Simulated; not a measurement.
# Geometry relaxation, with input and output: Bi2TeSe2 (part 2 of 2)

Bi2TeSe2 (R-3m, 5 atoms in the cell); DFT, PBE-D3(BJ), plane waves, PAW, no spin polarisation; cutoff 420 eV, 8×8×8 k-mesh, Fermi–Dirac smearing of 0.02 eV. The structure was built on a prototype by a generator; it need not be a known phase.

Geometry of the input (Å; fractional positions):
```
1.9716  1.1383  9.2006
-1.9716  1.1383  9.2006
0.0000  -2.2766  9.2006
Bi 0.4000  0.4000  0.4000
Bi 0.6000  0.6000  0.6000
Se 0.2100  0.2100  0.2100
Se 0.7900  0.7900  0.7900
Te 0.0000  0.0000  0.0000
```

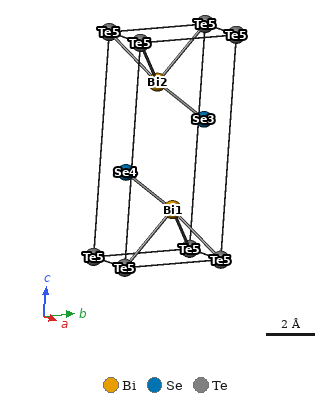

The geometry at step 2 of the log (ball-and-stick view of the reduced cell, seen slightly off an axis; atoms are numbered from 1 in the order of the input).

### The program's output, continued
```
Crystal: 5 atoms, lattice volume = 149.727 Å³
Basis set: ecut = 420 eV, 2919 PW (Γ), FFT grids on a1−a2, a2, −a2+a3, exchange–correlation on 54×128×54 points (8 copies of the dense FFT grid, shifted against one another)
iter 1 solved again at ethr=1.14e-6 eV; its pass at ethr=3.10e-3 eV (dr2=8.89e-4 eV) is discarded
SCF iter   1: F=—  HF=-42714.785369 eV  |F-HF|=—  |Δ(HF+E_count)|=         —  Δρ=7.60e-4  dr2=6.87e-4  ethr=1.14e-6  ⟨swp⟩=3.0  Hψ=17230  notcnv=0
preconditioner: auto → Resta (q_TF=auto, 2.447 Å⁻¹)  ε∞=4.2  [insulator: Δε(μ)=0.545 eV  Ē_g=9.032 eV  σ=0.020 eV  W_gap=1.00  n_scr=42 (ndim 8)  ℏωp=16.1 eV  f_vac=0.024  D(μ)=0.00/eV (n_scr^D=0)  ε∞_Penn≈4.2]
SCF iter   2: F=—  HF=-42714.785207 eV  |F-HF|=—  |Δ(HF+E_count)|=   1.62e-4  Δρ=3.61e-4  dr2=1.62e-4  ethr=8.80e-7  ⟨swp⟩=3.0  Hψ=5342  notcnv=0
SCF iter   3: F=—  HF=-42714.785170 eV  |F-HF|=—  |Δ(HF+E_count)|=   3.66e-5  Δρ=8.78e-5  dr2=2.31e-5  ethr=2.08e-7  ⟨swp⟩=2.0  Hψ=5333  notcnv=0
SCF iter   4: F=—  HF=-42714.785174 eV  |F-HF|=—  |Δ(HF+E_count)|=   3.96e-6  Δρ=4.42e-5  dr2=1.80e-5  ethr=2.96e-8  ⟨swp⟩=2.2  Hψ=4235  notcnv=0
SCF iter   5: F=—  HF=-42714.785173 eV  |F-HF|=—  |Δ(HF+E_count)|=   1.34e-6  Δρ=1.11e-5  dr2=5.54e-7  ethr=2.31e-8  ⟨swp⟩=1.7  Hψ=3616  notcnv=0
SCF iter   6: F=-42714.785173 eV  HF=-42714.785173 eV  |F-HF|=5.87e-8  |Δ(HF+E_count)|=   8.38e-8  Δρ=4.92e-6  dr2=6.08e-8  ethr=6.41e-10  ⟨swp⟩=10.2  Hψ=28652  notcnv=0
SCF 4 converged in 6 iterations: F = -42714.785173 eV  dr2 = 6.08e-8
relax step   4: F+E_penalty+E_count = -42714.78517280 eV  Δ(F+E_penalty+E_count) = -4.780e-3 eV  max|allowed force component| = 3.139e-2 eV/Å  Δτ_max = 0.0124 Å  P = +0.048 GPa  Ω = 149.727 Å³  energy of the carried Pulay correction = -5.187e-3 eV  (6 SCF iters, dr2 threshold 5.00e-7 eV, accepted)
Crystal: 5 atoms, lattice volume = 149.778 Å³
iter 1 solved again at ethr=2.08e-7 eV; its pass at ethr=3.10e-3 eV (dr2=1.62e-4 eV) is discarded
SCF iter   1: F=—  HF=-42714.785437 eV  |F-HF|=—  |Δ(HF+E_count)|=         —  Δρ=2.79e-4  dr2=1.50e-4  ethr=2.08e-7  ⟨swp⟩=2.8  Hψ=14464  notcnv=0
preconditioner: auto → Resta (q_TF=auto, 2.447 Å⁻¹)  ε∞=4.2  [insulator: Δε(μ)=0.543 eV  Ē_g=9.027 eV  σ=0.020 eV  W_gap=1.00  n_scr=42 (ndim 8)  ℏωp=16.1 eV  f_vac=0.023  D(μ)=0.00/eV (n_scr^D=0)  ε∞_Penn≈4.2]
SCF iter   2: F=—  HF=-42714.785416 eV  |F-HF|=—  |Δ(HF+E_count)|=   2.12e-5  Δρ=1.52e-4  dr2=2.52e-5  ethr=1.92e-7  ⟨swp⟩=1.9  Hψ=3334  notcnv=0
SCF iter   3: F=—  HF=-42714.785390 eV  |F-HF|=—  |Δ(HF+E_count)|=   2.62e-5  Δρ=6.18e-5  dr2=7.81e-6  ethr=3.23e-8  ⟨swp⟩=2.0  Hψ=5480  notcnv=0
SCF iter   4: F=—  HF=-42714.785390 eV  |F-HF|=—  |Δ(HF+E_count)|=   5.48e-7  Δρ=1.93e-5  dr2=7.13e-7  ethr=1.00e-8  ⟨swp⟩=2.0  Hψ=5508  notcnv=0
SCF iter   5: F=-42714.785391 eV  HF=-42714.785391 eV  |F-HF|=5.97e-10  |Δ(HF+E_count)|=   2.43e-7  Δρ=3.94e-6  dr2=2.99e-8  ethr=7.90e-11  ⟨swp⟩=8.9  Hψ=25315  notcnv=0
SCF 5 converged in 5 iterations: F = -42714.785391 eV  dr2 = 2.99e-8
relax step   5: F+E_penalty+E_count = -42714.78539070 eV  Δ(F+E_penalty+E_count) = -2.179e-4 eV  max|allowed force component| = 4.661e-3 eV/Å  Δτ_max = 0.0056 Å  P = -0.006 GPa  Ω = 149.778 Å³  energy of the carried Pulay correction = -5.196e-3 eV  (5 SCF iters, dr2 threshold 6.16e-8 eV, accepted)
Basis set: ecut = 420 eV, 2919 PW (Γ), FFT grids on a1−a2, a2, −a2+a3, exchange–correlation on 60×144×60 points (8 copies of the dense FFT grid, shifted against one another)
Initial wavefunctions: pseudopotential atomic-orbital guess (no wavefunctions were taken with the density)
iter 1 solved again at ethr=2.57e-7 eV; its pass at ethr=3.10e-3 eV (dr2=2.00e-4 eV) is discarded
SCF iter   1: F=—  HF=-42714.754815 eV  |F-HF|=—  |Δ(HF+E_count)|=         —  Δρ=1.38e-3  dr2=8.93e-5  ethr=2.57e-7  ⟨swp⟩=3.8  Hψ=21805  notcnv=0
preconditioner: auto → Resta (q_TF=auto, 2.447 Å⁻¹)  ε∞=4.2  [insulator: Δε(μ)=0.549 eV  Ē_g=9.030 eV  σ=0.020 eV  W_gap=1.00  n_scr=42 (ndim 8)  ℏωp=16.1 eV  f_vac=0.023  D(μ)=0.00/eV (n_scr^D=0)  ε∞_Penn≈4.2]
SCF iter   2: F=—  HF=-42714.780496 eV  |F-HF|=—  |Δ(HF+E_count)|=   2.57e-2  Δρ=6.98e-4  dr2=1.77e-5  ethr=1.15e-7  ⟨swp⟩=2.0  Hψ=4474  notcnv=0
SCF iter   3: F=—  HF=-42714.789121 eV  |F-HF|=—  |Δ(HF+E_count)|=   8.62e-3  Δρ=1.19e-4  dr2=1.17e-6  ethr=2.27e-8  ⟨swp⟩=2.7  Hψ=5748  notcnv=0
SCF iter   4: F=—  HF=-42714.789363 eV  |F-HF|=—  |Δ(HF+E_count)|=   2.42e-4  Δρ=1.65e-5  dr2=2.26e-7  ethr=1.49e-9  ⟨swp⟩=2.0  Hψ=5590  notcnv=0
SCF iter   5: F=—  HF=-42714.789367 eV  |F-HF|=—  |Δ(HF+E_count)|=   3.61e-6  Δρ=4.66e-6  dr2=1.17e-7  ethr=2.90e-10  ⟨swp⟩=2.0  Hψ=5590  notcnv=0
SCF iter   6: F=—  HF=-42714.789367 eV  |F-HF|=—  |Δ(HF+E_count)|=   5.17e-8  Δρ=2.77e-6  dr2=2.58e-8  ethr=1.50e-10  ⟨swp⟩=2.0  Hψ=3587  notcnv=0
SCF iter   7: F=—  HF=-42714.789367 eV  |F-HF|=—  |Δ(HF+E_count)|=   2.10e-8  Δρ=7.28e-7  dr2=1.25e-9  ethr=3.31e-11  ⟨swp⟩=2.0  Hψ=3965  notcnv=0
SCF iter   8: F=-42714.789367 eV  HF=-42714.789367 eV  |F-HF|=6.55e-11  |Δ(HF+E_count)|=   2.32e-9  Δρ=1.41e-7  dr2=3.61e-11  ethr=1.00e-12  ⟨swp⟩=6.0  Hψ=17367  notcnv=0
SCF 6 converged in 8 iterations: F = -42714.789367 eV  dr2 = 3.61e-11
relax step   6: F+E_penalty+E_count = -42714.78936678 eV  Δ(F+E_penalty+E_count) = -3.976e-3 eV  max|allowed force component| = 4.080e-3 eV/Å  Δτ_max = 0.0000 Å  P = -0.001 GPa  Ω = 149.778 Å³  stress off target by 2.63e-2 GPa  SCF on the basis re-selected at this cell (its energy is not comparable with the rows above)  (8 SCF iters)
basis re-selected at this cell: Δ(F+E_penalty+E_count) = -3.976e-3 eV, ΔP = +0.005 GPa vs the last step (what re-selecting the basis moved, of the pressure what is left beyond the Pulay correction that the steps carried, after the strain that the cell walked since its last selection, with what the two solves' SCF thresholds leave and, on support functions, any second-order correction that the steps lacked; it is no measure of the basis error at this ecutwfc). The dense FFT grid was sized anew with the basis: this SCF ran on 30×72×30 points, the steps before it on 27×64×27, so part of this shift can come from that change (see relax.cell in the input reference). This SCF's stress stands 2.63e-2 GPa from its target on what of the cell is left free (relax.cell.stress_tol is 5.00e-2 GPa) and its largest allowed force component is 4.08e-3 eV/Å (relax.f_tol is 5.00e-3 eV/Å): within both
SCF converged after 8 iterations
Free energy (F): -42714.789367 eV
Harris-Foulkes:  -42714.789367 eV  (|F-HF|=6.55e-11)
Internal energy: -42714.789367 eV  (E = F + TS)
E sigma→0 (E₀):  -42714.789367 eV
Fermi energy:    9.466102 eV
--- Per-component energies (eV) ---
  E_band       = -1214.691992
  E_kinetic    = 1019.787151
  E_local      = -9134.187933  (includes V_loc(G=0)·N_el)
  E_nonlocal   = -377.877837
  E_hartree    = 4191.198979
  E_xc         = -636.694938
  E_vxc        = -590.409742  (∫ρ·V_xc dr)
  E_paw        = -29810.694232  (= ΣΔE_a)
  E_vpaw       = -514.399392  (= ΣTr[D̂ρ^β])
  E_aug_tail   = -0.002205  (compensation charges beyond the density's cutoff)
  E_ewald      = -7964.220450
  E_disp       = -2.097902  (pairwise vdW)
  E_smearing   = -0.000000  (= −TS)
  E_closure    = 0.000000  (closes the sum)
  Σ components = -42714.789367   (vs F -42714.789367, Δ=0.00e0)
--- Forces (eV/Å), atoms counted from 1 ---
  atom   1  Bi     0.00000000     0.00000000     0.00047792
  atom   2  Bi    -0.00000000    -0.00000000    -0.00047792
  atom   3  Se     0.00000000     0.00000000    -0.00407954
  atom   4  Se    -0.00000000    -0.00000000     0.00407954
  atom   5  Te    -0.00000000     0.00000000     0.00000000
  max |Σ_I F_I| component: 1.68e-29 eV/Å
--- Stress (GPa, compression-positive) ---
        0.012088       0.000000      -0.000000
        0.000000       0.012088       0.000000
       -0.000000       0.000000      -0.026332
  P = ⅓ Tr σ = -0.0007 GPa (-0.007 kbar)
--- Band table (eV; the first three rows and the last of 65) ---
  k-point 0: bands = ["-38.1980", "-38.1980", "-38.1978", "-38.1978", "-38.1869", "-38.1869", "-38.1859", "-38.1859", "-38.1820", "-38.1816", "-27.1451", "-27.1337", "-27.1337", "-27.0886", "-27.0886", "-13.9151", "-13.9151", "-13.9136", "-13.9136", "-13.9082", "-13.9065", "-13.8985", "-13.8985", "-13.8978", "-13.8978", "-4.9086", "-4.3123", "-2.6685", "-0.3553", "0.8508", "7.0334", "7.0574", "7.1729", "7.1729", "7.4219", "7.4219", "8.4996", "8.4996", "9.1928", "9.7390", "10.3619", "10.3619", "11.4481", "11.7591", "11.7591", "14.2931", "15.8113"]
  k-point 1: bands = ["-38.1980", "-38.1980", "-38.1978", "-38.1977", "-38.1869", "-38.1869", "-38.1859", "-38.1859", "-38.1819", "-38.1816", "-27.1449", "-27.1338", "-27.1338", "-27.0886", "-27.0883", "-13.9172", "-13.9155", "-13.9126", "-13.9110", "-13.9063", "-13.9047", "-13.9000", "-13.8990", "-13.8986", "-13.8975", "-4.7760", "-4.1999", "-2.5707", "-0.4555", "0.6961", "6.1597", "6.2394", "6.8271", "7.2562", "7.3646", "7.8537", "8.3205", "8.3227", "8.5076", "10.4446", "10.8963", "10.9418", "11.2622", "11.7115", "12.1585", "14.1796", "14.8519"]
  k-point 2: bands = ["-38.1980", "-38.1980", "-38.1977", "-38.1976", "-38.1869", "-38.1868", "-38.1860", "-38.1859", "-38.1819", "-38.1816", "-27.1446", "-27.1341", "-27.1338", "-27.0885", "-27.0876", "-13.9227", "-13.9207", "-13.9082", "-13.9063", "-13.9051", "-13.9029", "-13.8999", "-13.8979", "-13.8966", "-13.8955", "-4.3960", "-3.8915", "-2.3112", "-0.7965", "0.2453", "5.2117", "5.5961", "6.2044", "6.3837", "6.8319", "7.3301", "8.2585", "8.3061", "8.7267", "10.4759", "10.7682", "11.1590", "12.0107", "12.2197", "13.3115", "13.4960", "15.2495"]
  k-point 64: bands = ["-38.1980", "-38.1980", "-38.1978", "-38.1978", "-38.1869", "-38.1869", "-38.1859", "-38.1859", "-38.1820", "-38.1816", "-27.1451", "-27.1337", "-27.1337", "-27.0886", "-27.0886", "-13.9151", "-13.9151", "-13.9136", "-13.9136", "-13.9079", "-13.9068", "-13.8986", "-13.8986", "-13.8978", "-13.8978", "-4.7600", "-4.5636", "-2.3531", "-0.8384", "1.1726", "6.6040", "7.1491", "7.1491", "7.4884", "7.4884", "7.4979", "8.3810", "8.3810", "8.9372", "10.0267", "10.7735", "10.7735", "11.3035", "11.3320", "11.3320", "14.3297", "15.4838"]
--- Relaxed structure (5 steps of the walk, 5 accepted, 1 SCFs on fresh bases) ---
  F+E_penalty+E_count = -42714.78936678 eV   max|allowed force component| = 4.080e-3 eV/Å   (the final SCF, on the basis selected at the relaxed cell)
  cell:  # Å, volume = 149.7781 Å³
    - [2.1161002108912434, 1.221731026390284, 9.655734731938216]
    - [-2.1161002108912434, 1.221731026390284, 9.655734731938216]
    - [3.203989875601337e-33, -2.443462052780568, 9.655734731938216]
  atoms:
    - { symbol: Bi, position: [0.40609096754084983, 0.40609096754084983, 0.40609096754084983] }
    - { symbol: Bi, position: [0.5939090324591502, 0.5939090324591502, 0.5939090324591502] }
    - { symbol: Se, position: [0.2080858245248938, 0.2080858245248938, 0.2080858245248938] }
    - { symbol: Se, position: [0.7919141754751063, 0.7919141754751063, 0.7919141754751063] }
    - { symbol: Te, position: [4.839299495552578e-19, 4.839299495552586e-19, 4.839299495552596e-19] }
```

### File rho_z.tsv
```
# z_ang	rho[e/angstrom^3]
# format = dft-planar-average/11
# lattice	2.116100211	1.221731026	9.655734732
# lattice	-2.116100211	1.221731026	9.655734732
# lattice	0.000000000	-2.443462053	9.655734732
# sites	5
# site	83	0.000000000	-0.000000000	11.763319979
# site	83	0.000000000	-0.000000000	17.203884217
# site	34	0.000000000	-0.000000000	6.027664569
# site	34	0.000000000	-0.000000000	22.939539627
# site	52	-0.000000000	-0.000000000	0.000000000
0.000000	5.075005e-1
0.332004	4.976441e-1
0.664007	4.781948e-1
0.996011	4.764189e-1
1.328014	5.171300e-1
1.660018	5.916228e-1
1.992021	6.503050e-1
2.324025	6.444266e-1
2.656028	5.802415e-1
2.988032	5.084143e-1
3.320035	4.657203e-1
3.652039	4.550420e-1
3.984043	4.647990e-1
4.316046	4.819319e-1
4.648050	4.956362e-1
4.980053	5.005530e-1
5.312057	4.956362e-1
5.644060	4.819319e-1
5.976064	4.647990e-1
6.308067	4.550420e-1
6.640071	4.657203e-1
6.972074	5.084143e-1
7.304078	5.802415e-1
7.636082	6.444266e-1
7.968085	6.503050e-1
8.300089	5.916228e-1
8.632092	5.171300e-1
8.964096	4.764189e-1
9.296099	4.781948e-1
9.628103	4.976441e-1
```

### Trajectory as extended XYZ (Å, eV, eV/Å), 6 frames, from step=1 to step=6
```
5
Lattice="1.9716 1.1383 9.2006 -1.9716 1.1383 9.2006 0.0000 -2.2766 9.2006" Properties=species:S:1:pos:R:3:forces:R:3 step=1 energy=-42713.30970 pressure_GPa=17.93
Bi    0.0000    0.0000   11.0407    0.0000   0.0000   1.6837
Bi    0.0000    0.0000   16.5611    0.0000   0.0000  -1.6837
Se    0.0000    0.0000    5.7964    0.0000   0.0000  -0.9009
Se    0.0000    0.0000   21.8055    0.0000   0.0000   0.9009
Te    0.0000    0.0000    0.0000    0.0000   0.0000   0.0000
5
Lattice="2.0659 1.1927 9.6492 -2.0659 1.1927 9.6492 0.0000 -2.3855 9.6492" Properties=species:S:1:pos:R:3:forces:R:3 step=2 energy=-42714.72352 pressure_GPa=2.75
Bi    0.0000    0.0000   11.7498    0.0000   0.0000   0.0381
Bi    0.0000    0.0000   17.1977    0.0000   0.0000  -0.0381
Se    0.0000    0.0000    5.9978    0.0000   0.0000  -0.1119
Se    0.0000    0.0000   22.9497    0.0000   0.0000   0.1119
Te    0.0000    0.0000    0.0000    0.0000   0.0000   0.0000
5
Lattice="2.1125 1.2196 9.6147 -2.1125 1.2196 9.6147 0.0000 -2.4393 9.6147" Properties=species:S:1:pos:R:3:forces:R:3 step=3 energy=-42714.78039 pressure_GPa=0.63
Bi    0.0000    0.0000   11.6947    0.0000   0.0000   0.0804
Bi    0.0000    0.0000   17.1494    0.0000   0.0000  -0.0804
Se    0.0000    0.0000    6.0193    0.0000   0.0000  -0.0725
Se    0.0000    0.0000   22.8248    0.0000   0.0000   0.0725
Te    0.0000    0.0000    0.0000    0.0000   0.0000   0.0000
5
Lattice="2.1152 1.2212 9.6604 -2.1152 1.2212 9.6604 0.0000 -2.4425 9.6604" Properties=species:S:1:pos:R:3:forces:R:3 step=4 energy=-42714.78517 pressure_GPa=0.05
Bi    0.0000    0.0000   11.7631    0.0000   0.0000   0.0314
Bi    0.0000    0.0000   17.2180    0.0000   0.0000  -0.0314
Se    0.0000    0.0000    6.0348    0.0000   0.0000  -0.0025
Se    0.0000    0.0000   22.9463    0.0000   0.0000   0.0025
Te    0.0000    0.0000    0.0000    0.0000   0.0000   0.0000
5
Lattice="2.1161 1.2217 9.6557 -2.1161 1.2217 9.6557 0.0000 -2.4435 9.6557" Properties=species:S:1:pos:R:3:forces:R:3 step=5 energy=-42714.78539 pressure_GPa=-0.01
Bi    0.0000    0.0000   11.7633    0.0000   0.0000  -0.0001
Bi    0.0000    0.0000   17.2039    0.0000   0.0000   0.0001
Se    0.0000    0.0000    6.0277    0.0000   0.0000  -0.0047
Se    0.0000    0.0000   22.9395    0.0000   0.0000   0.0047
Te    0.0000    0.0000    0.0000    0.0000   0.0000   0.0000
5
Lattice="2.1161 1.2217 9.6557 -2.1161 1.2217 9.6557 0.0000 -2.4435 9.6557" Properties=species:S:1:pos:R:3:forces:R:3 step=6 energy=-42714.78937 pressure_GPa=-0.00
Bi    0.0000    0.0000   11.7633    0.0000   0.0000   0.0005
Bi    0.0000    0.0000   17.2039    0.0000   0.0000  -0.0005
Se    0.0000    0.0000    6.0277    0.0000   0.0000  -0.0041
Se    0.0000    0.0000   22.9395    0.0000   0.0000   0.0041
Te    0.0000    0.0000    0.0000    0.0000   0.0000   0.0000
```

### Summary

```csv
quantity,value
outcome,converged
space group (tolerance 0.01 Å),R-3m (166)
electrons treated,78
free energy,−42714.7894 eV
Fermi energy,9.466 eV
band gap,0.55 eV
pressure,0.00 GPa
final volume,149.78 Å³
largest force (length of the vector) at the end,0.004 eV/Å
final cell,"a = 9.960 Å, b = 9.960 Å, c = 9.960 Å, α = 24.53°, β = 24.53°, γ = 24.53°"
hardware,"4 threads of Arm Neoverse N1, 24 GiB of memory available, shared host"
wall time,69 s (CPU time 4.5 min)
peak memory,0.75 GiB
```

Spin–orbit coupling is left out, which matters for Bi.
